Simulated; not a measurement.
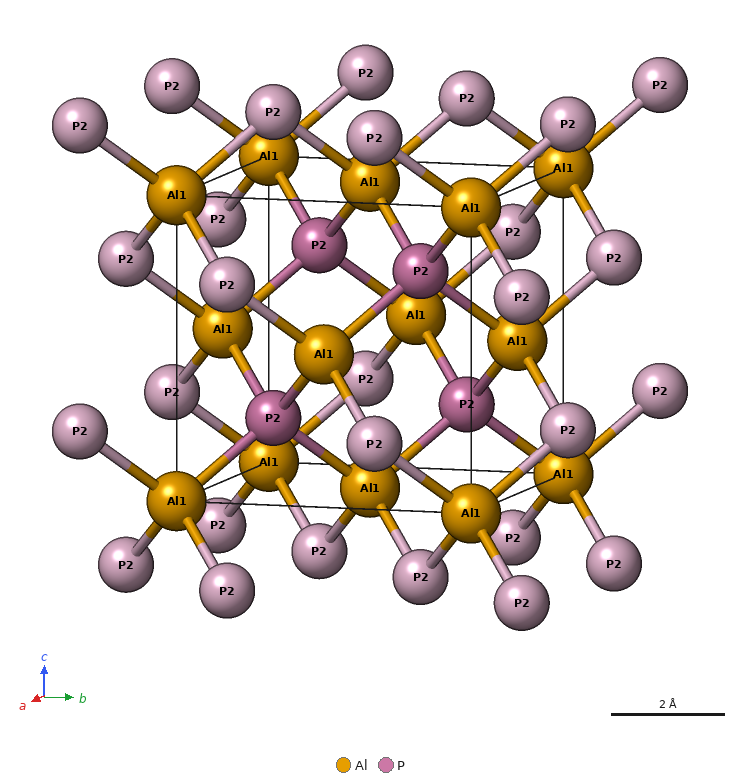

Fig. 1: The input geometry (ball-and-stick view of the cell 4 times as large as that of the calculation, set on its symmetry axes, seen slightly off an axis; neighbours outside the cell are drawn fainter; atoms are numbered from 1 in the order of the input). An atom can appear more than once, as a periodic image. Near neighbours in the periodic cell (some may lie outside the picture): Al has 4 P at 2.37 Å; P has 4 Al at 2.37 Å.

## Single-point calculation of AlP

The run: single-point calculation of AlP (F-43m, 2 atoms in the cell). Method and program: DFT, r2SCAN, plane waves, PAW.

The structure was built on a prototype by a generator. The geometry comes from this level: r2SCAN.

**The input**
```yaml
crystal:
  lattice:
    - [0.0, 2.7392572093, 2.7392572093]
    - [2.7392572093, 0.0, 2.7392572093]
    - [2.7392572093, 2.7392572093, 0.0]
  atoms:
    - { symbol: Al, position: [0.0, 0.0, 0.0] }
    - { symbol: P, position: [0.25, 0.25, 0.25] }
kpoints:
  mp_grid: { grid: [4, 4, 4] }
hamiltonian:
  xc: r2scan
scf:
  occupations: { method: fixed }
output:
  optics:
    e_range: [0, 10]
    de: 0.05
    sigma: -0.1
    scissors: 0
    scheme: gaussian
    bands: { spectra_wanted_up_to: 10 }
```

Run as:
```bash
dft run input.yaml --threads 4 --pin off --max-ram 3686MiB --backend cpu --events-out ev --progress --plain --runs-dir out
```

**Output**
```
Error: invalid value for `output.optics.sigma`: must be finite and > 0; got -0.1 eV
```

**Outcome**

- outcome: refused by the program
- space group (tolerance 0.01 Å): F-43m (216)
- hardware: 4 threads of Arm Neoverse V1, 24 GiB of memory available, shared host

**What went wrong**

Some settings of this run were drawn to be unusual or wrong. The program refused the input: “invalid value for `output.optics.sigma`: must be finite and > 0; got -0.1 eV”

Cost: the run behind this (2 atoms in its input) lasted 0.1 s of wall time on 4 threads of Arm Neoverse V1. The machine was shared with other jobs. The program was a development build.
